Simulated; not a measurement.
Input of the run:

```
crystal:
  lattice:
    - [0.0, 2.1085152362, 2.1085152362]
    - [2.1085152362, 0.0, 2.1085152362]
    - [2.1085152362, 2.1085152362, 0.0]
  atoms:
    - { symbol: Ga, position: [0.0, 0.0, 0.0] }
    - { symbol: "N", position: [0.5, 0.5, 0.5] }
kpoints:
  mp_grid: { grid: [10, 10, 10] }
  band_path:
    path:
      - [[0.0, 0.0, 0.0], [0.5, 0.0, 0.5], [0.625, 0.25, 0.625]]
      - [[0.375, 0.375, 0.75], [0.0, 0.0, 0.0], [0.5, 0.5, 0.5], [0.5, 0.25, 0.75], [0.5, 0.0, 0.5]]
    npoints: 10
hamiltonian:
  xc: pbe
scf:
  occupations: { method: fermi_dirac, width: 0.02 }
  n_extra_bands: 4
output:
  forces: true
  stress: true
  eigenvalues: true
```

System: rocksalt GaN, space group Fm-3m (No. 225), 2 atoms in the primitive cell, relaxed with r2SCAN.

PBE, built-in PAW set, no spin polarisation, no spin-orbit coupling, 10×10×10 k mesh, 420 eV cutoff, Fermi-Dirac smearing of 0.02 eV.

Predict the main features of the band structure. The path is Γ–X–U|K–Γ–L–W–X.

A semiconductor. The gap along this path is 0.64 eV and indirect, from the valence-band top between K and Γ to the conduction-band bottom at X; the smallest direct gap is 2.83 eV, at Γ. The direct gaps are 3.71 eV at X and 2.83 eV at Γ.

LDA, GGA and most meta-GGA functionals understate gaps. The cell is at 8 GPa in this functional. The usual form of GaN is wurtzite.

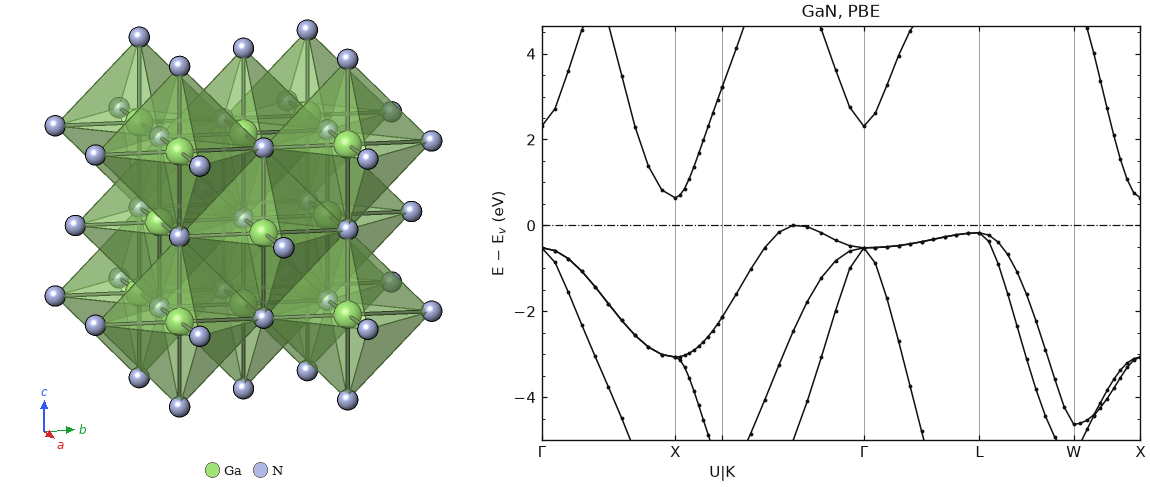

Band structure, beside the structure. Energies are counted from the top of the valence band.

The PBE band structure behind this (2 atoms in its input) took 1.6 s of wall time on 2 threads (processor not recorded). The program was a development build.
